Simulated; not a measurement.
# What a change does: single-point calculation on SnO

System: SnO (P6₃/mmc, 4 atoms in the cell).
Method of run 1: DFT, LDA, plane waves, PAW, no spin polarisation.

The structure was built on a prototype by a generator. The geometry comes from this level: r2SCAN. Text and figures count atoms from 1; the logs count them from 0 in places.

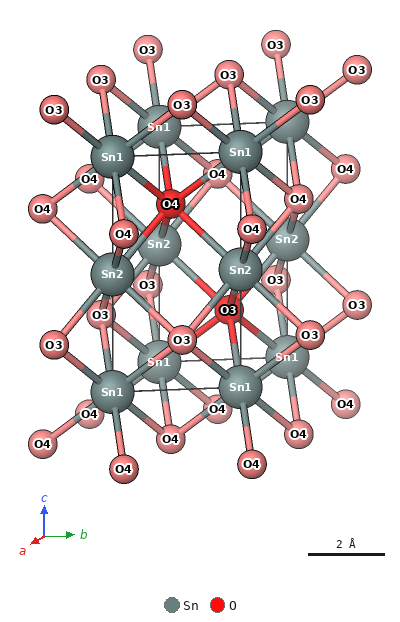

Fig. 1: The structure (ball-and-stick view of the cell of the calculation, seen slightly off an axis; neighbours outside the cell are drawn fainter; atoms are numbered from 1 in the order of the input).

## Input, run 1
```yaml
crystal:
  lattice:
    - [3.4232701772, 0.0, 0.0]
    - [-1.7116350886, 2.9646389374, 0.0]
    - [0.0, 0.0, 6.417955429]
  atoms:
    - { symbol: Sn, position: [0.0, 0.0, 0.0] }
    - { symbol: Sn, position: [0.0, 0.0, 0.5] }
    - { symbol: O, position: [0.3333333333, 0.6666666667, 0.25] }
    - { symbol: O, position: [0.6666666667, 0.3333333333, 0.75] }
kpoints:
  mp_grid: { grid: [6, 6, 2] }
hamiltonian:
  xc: lda
scf:
  occupations: { method: fermi_dirac, width: 0.02 }
output:
  optics:
    e_range: [0, 15]
    de: 0.1
    sigma: 0.15
    scissors: 0
    scheme: fermi_dirac
    drude_damping: 0.02
    bands: auto
```

Command:
```bash
dft run input.yaml --threads 4 --pin off --max-ram 3686MiB --backend cpu --events-out ev --progress --plain --runs-dir out
```

Hardware: 4 threads of Arm Neoverse V1, 24 GiB of memory available, shared host.

## Output, shortened to warnings, some set-up lines, iterations and results (run 1)
```
Basis set: ecut = 420 eV, 1305 PW (Γ)
Symmetry: 24 space group operations
k-points: 14 of 72
Initial density: superposition of atomic densities (neutral atoms: chi_scale 0, normalization atom), corrected by the library's trained network
[...]
SCF iter   1: F=—  HF=-12867.690361 eV  |F-HF|=—  |Δ(HF+E_count)|=         —  Δρ=2.07e-2  dr2=2.86e-1  ethr=1.77e-3  ⟨swp⟩=6.4  Hψ=1597  notcnv=0
SCF iter   2: F=—  HF=-12867.650852 eV  |F-HF|=—  |Δ(HF+E_count)|=   3.95e-2  Δρ=1.06e-2  dr2=8.48e-2  ethr=7.15e-4  ⟨swp⟩=2.0  Hψ=500  notcnv=0
SCF iter   3: F=—  HF=-12867.634148 eV  |F-HF|=—  |Δ(HF+E_count)|=   1.67e-2  Δρ=1.68e-3  dr2=2.55e-3  ethr=2.12e-4  ⟨swp⟩=2.0  Hψ=457  notcnv=0
SCF iter   4: F=—  HF=-12867.633621 eV  |F-HF|=—  |Δ(HF+E_count)|=   5.27e-4  Δρ=3.65e-4  dr2=5.15e-5  ethr=6.38e-6  ⟨swp⟩=2.0  Hψ=409  notcnv=0
SCF iter   5: F=—  HF=-12867.633614 eV  |F-HF|=—  |Δ(HF+E_count)|=   6.79e-6  Δρ=5.25e-5  dr2=1.23e-6  ethr=1.29e-7  ⟨swp⟩=2.0  Hψ=429  notcnv=0
SCF iter   6: F=—  HF=-12867.633614 eV  |F-HF|=—  |Δ(HF+E_count)|=   7.46e-8  Δρ=2.58e-5  dr2=3.50e-7  ethr=3.09e-9  ⟨swp⟩=2.0  Hψ=616  notcnv=0
SCF iter   7: F=—  HF=-12867.633614 eV  |F-HF|=—  |Δ(HF+E_count)|=   7.63e-8  Δρ=3.17e-6  dr2=7.41e-9  ethr=8.75e-10  ⟨swp⟩=2.9  Hψ=612  notcnv=0
SCF iter   8: F=—  HF=-12867.633614 eV  |F-HF|=—  |Δ(HF+E_count)|=   1.10e-9  Δρ=3.22e-7  dr2=6.95e-11  ethr=1.85e-11  ⟨swp⟩=2.0  Hψ=409  notcnv=0
SCF iter   9: F=-12867.633614 eV  HF=-12867.633614 eV  |F-HF|=7.28e-12  |Δ(HF+E_count)|=    0.00e0  Δρ=6.08e-8  dr2=3.39e-12  ethr=1.00e-12  ⟨swp⟩=3.5  Hψ=797  notcnv=0
SCF 1 converged in 9 iterations: F = -12867.633614 eV  dr2 = 3.39e-12
NSCF: frozen V_eff on 14 k-points
Optics k sum: 0 of 14 k-points
Optics k sum: 1 of 14 k-points
Optics k sum: 2 of 14 k-points
Optics k sum: 3 of 14 k-points
Optics k sum: 4 of 14 k-points
Optics k sum: 5 of 14 k-points
Optics k sum: 6 of 14 k-points
Optics k sum: 7 of 14 k-points
Optics k sum: 8 of 14 k-points
Optics k sum: 9 of 14 k-points
Optics k sum: 10 of 14 k-points
Optics k sum: 11 of 14 k-points
Optics k sum: 12 of 14 k-points
Optics k sum: 13 of 14 k-points
Optics k sum: 14 of 14 k-points
Optics k sum: 0 of 14 k-points
Optics k sum: 1 of 14 k-points
Optics k sum: 2 of 14 k-points
Optics k sum: 3 of 14 k-points
Optics k sum: 4 of 14 k-points
Optics k sum: 5 of 14 k-points
Optics k sum: 6 of 14 k-points
Optics k sum: 7 of 14 k-points
Optics k sum: 8 of 14 k-points
Optics k sum: 9 of 14 k-points
Optics k sum: 10 of 14 k-points
Optics k sum: 11 of 14 k-points
Optics k sum: 12 of 14 k-points
Optics k sum: 13 of 14 k-points
Optics k sum: 14 of 14 k-points
Optics k sum: 0 of 14 k-points
Optics k sum: 1 of 14 k-points
Optics k sum: 2 of 14 k-points
Optics k sum: 3 of 14 k-points
Optics k sum: 4 of 14 k-points
Optics k sum: 5 of 14 k-points
Optics k sum: 6 of 14 k-points
Optics k sum: 7 of 14 k-points
Optics k sum: 8 of 14 k-points
Optics k sum: 9 of 14 k-points
Optics k sum: 10 of 14 k-points
Optics k sum: 11 of 14 k-points
Optics k sum: 12 of 14 k-points
Optics k sum: 13 of 14 k-points
Optics k sum: 14 of 14 k-points
Optics k sum: 0 of 14 k-points
Optics k sum: 1 of 14 k-points
Optics k sum: 2 of 14 k-points
Optics k sum: 3 of 14 k-points
Optics k sum: 4 of 14 k-points
Optics k sum: 5 of 14 k-points
Optics k sum: 6 of 14 k-points
Optics k sum: 7 of 14 k-points
Optics k sum: 8 of 14 k-points
Optics k sum: 9 of 14 k-points
Optics k sum: 10 of 14 k-points
Optics k sum: 11 of 14 k-points
Optics k sum: 12 of 14 k-points
Optics k sum: 13 of 14 k-points
Optics k sum: 14 of 14 k-points
[...]
```

For run 2 the input was changed thus:
```diff
-  xc: lda
+  xc: r2scan
-    e_range: [0, 15]
+    e_range: [0, 20]
-    sigma: 0.15
+    sigma: 0.25
```

What does this change do to the results?

The total energies belong to different methods, so their difference says nothing on which is more stable or more accurate. The functional changes from LDA to r2SCAN. The SCF takes 10 iterations against 9. The default cutoff goes from 420 to 500 eV with the change. The plane waves at Γ go from 1305 to 1655.

## Output, shortened to warnings, some set-up lines, iterations and results (run 2)
```
Basis set: ecut = 500 eV, 1655 PW (Γ), exchange–correlation on 100×100×192 points (64 copies of the dense FFT grid, shifted against one another)
Symmetry: 24 space group operations
k-points: 14 of 72
Initial density: superposition of atomic densities (neutral atoms: chi_scale 0, normalization atom), corrected by the library's trained network
[...]
SCF iter   1: F=—  HF=-13211.861399 eV  |F-HF|=—  |Δ(HF+E_count)|=         —  Δρ=7.12e-3  dr2=3.67e-2  dr2_τ=5.41e-2  ethr=1.77e-3  ⟨swp⟩=6.4  Hψ=1590  notcnv=0
SCF iter   2: F=—  HF=-13211.917117 eV  |F-HF|=—  |Δ(HF+E_count)|=   5.57e-2  Δρ=3.83e-3  dr2=6.55e-3  dr2_τ=7.43e-4  ethr=9.18e-5  ⟨swp⟩=3.1  Hψ=786  notcnv=0
SCF iter   3: F=—  HF=-13211.916261 eV  |F-HF|=—  |Δ(HF+E_count)|=   8.57e-4  Δρ=1.16e-3  dr2=5.89e-4  dr2_τ=4.49e-5  ethr=1.64e-5  ⟨swp⟩=2.0  Hψ=407  notcnv=0
SCF iter   4: F=—  HF=-13211.916310 eV  |F-HF|=—  |Δ(HF+E_count)|=   4.90e-5  Δρ=1.89e-4  dr2=1.25e-5  dr2_τ=1.58e-6  ethr=1.47e-6  ⟨swp⟩=2.6  Hψ=548  notcnv=0
SCF iter   5: F=—  HF=-13211.916328 eV  |F-HF|=—  |Δ(HF+E_count)|=   1.83e-5  Δρ=7.85e-5  dr2=2.89e-6  dr2_τ=2.69e-7  ethr=3.14e-8  ⟨swp⟩=2.2  Hψ=578  notcnv=0
SCF iter   6: F=—  HF=-13211.916331 eV  |F-HF|=—  |Δ(HF+E_count)|=   3.41e-6  Δρ=3.87e-5  dr2=9.99e-7  dr2_τ=7.73e-8  ethr=7.22e-9  ⟨swp⟩=3.0  Hψ=620  notcnv=0
SCF iter   7: F=—  HF=-13211.916331 eV  |F-HF|=—  |Δ(HF+E_count)|=   1.78e-7  Δρ=4.98e-6  dr2=2.00e-8  dr2_τ=5.23e-9  ethr=2.50e-9  ⟨swp⟩=2.0  Hψ=434  notcnv=0
SCF iter   8: F=—  HF=-13211.916331 eV  |F-HF|=—  |Δ(HF+E_count)|=   4.95e-9  Δρ=3.68e-6  dr2=1.08e-8  dr2_τ=3.18e-10  ethr=5.01e-11  ⟨swp⟩=2.0  Hψ=382  notcnv=0
SCF iter   9: F=—  HF=-13211.916331 eV  |F-HF|=—  |Δ(HF+E_count)|=   1.09e-9  Δρ=1.19e-6  dr2=1.03e-9  dr2_τ=3.25e-11  ethr=2.70e-11  ⟨swp⟩=2.0  Hψ=382  notcnv=0
SCF iter  10: F=-13211.916331 eV  HF=-13211.916331 eV  |F-HF|=3.64e-12  |Δ(HF+E_count)|=  1.20e-10  Δρ=4.42e-8  dr2=1.15e-12  dr2_τ=8.09e-14  ethr=1.00e-12  ⟨swp⟩=2.7  Hψ=965 …
SCF 1 converged in 10 iterations: F = -13211.916331 eV  dr2 = 1.15e-12
NSCF: frozen V_eff on 14 k-points
Optics k sum: 0 of 14 k-points
Optics k sum: 1 of 14 k-points
Optics k sum: 2 of 14 k-points
Optics k sum: 3 of 14 k-points
Optics k sum: 4 of 14 k-points
Optics k sum: 5 of 14 k-points
Optics k sum: 6 of 14 k-points
Optics k sum: 7 of 14 k-points
Optics k sum: 8 of 14 k-points
Optics k sum: 9 of 14 k-points
Optics k sum: 10 of 14 k-points
Optics k sum: 11 of 14 k-points
Optics k sum: 12 of 14 k-points
Optics k sum: 13 of 14 k-points
Optics k sum: 14 of 14 k-points
Optics k sum: 0 of 14 k-points
Optics k sum: 1 of 14 k-points
Optics k sum: 2 of 14 k-points
Optics k sum: 3 of 14 k-points
Optics k sum: 4 of 14 k-points
Optics k sum: 5 of 14 k-points
Optics k sum: 6 of 14 k-points
Optics k sum: 7 of 14 k-points
Optics k sum: 8 of 14 k-points
Optics k sum: 9 of 14 k-points
Optics k sum: 10 of 14 k-points
Optics k sum: 11 of 14 k-points
Optics k sum: 12 of 14 k-points
Optics k sum: 13 of 14 k-points
Optics k sum: 14 of 14 k-points
Optics k sum: 0 of 14 k-points
Optics k sum: 1 of 14 k-points
Optics k sum: 2 of 14 k-points
Optics k sum: 3 of 14 k-points
Optics k sum: 4 of 14 k-points
Optics k sum: 5 of 14 k-points
Optics k sum: 6 of 14 k-points
Optics k sum: 7 of 14 k-points
Optics k sum: 8 of 14 k-points
Optics k sum: 9 of 14 k-points
Optics k sum: 10 of 14 k-points
Optics k sum: 11 of 14 k-points
Optics k sum: 12 of 14 k-points
Optics k sum: 13 of 14 k-points
Optics k sum: 14 of 14 k-points
Optics k sum: 0 of 14 k-points
Optics k sum: 1 of 14 k-points
Optics k sum: 2 of 14 k-points
Optics k sum: 3 of 14 k-points
Optics k sum: 4 of 14 k-points
Optics k sum: 5 of 14 k-points
Optics k sum: 6 of 14 k-points
Optics k sum: 7 of 14 k-points
Optics k sum: 8 of 14 k-points
Optics k sum: 9 of 14 k-points
Optics k sum: 10 of 14 k-points
Optics k sum: 11 of 14 k-points
Optics k sum: 12 of 14 k-points
Optics k sum: 13 of 14 k-points
Optics k sum: 14 of 14 k-points
[...]
```

## The two runs side by side

| quantity | run 1 | run 2 |
| --- | --- | --- |
| outcome | converged | converged |
| free energy per atom (eV) | −3216.9084 | −3302.9791 |
| gap on the mesh (eV) | 0.00 | 0.00 |
| SCF iterations | 9 | 10 |
| irreducible k-points | 14 | 14 |
| plane waves at Γ | 1305 | 1655 |
| wall time (shared host) | 46 s | 53 s |

For both runs: Warnings: the optical spectrum is taken on partly filled bands. The k-point mesh may be coarse for a cell of this size, so the results may not be converged.
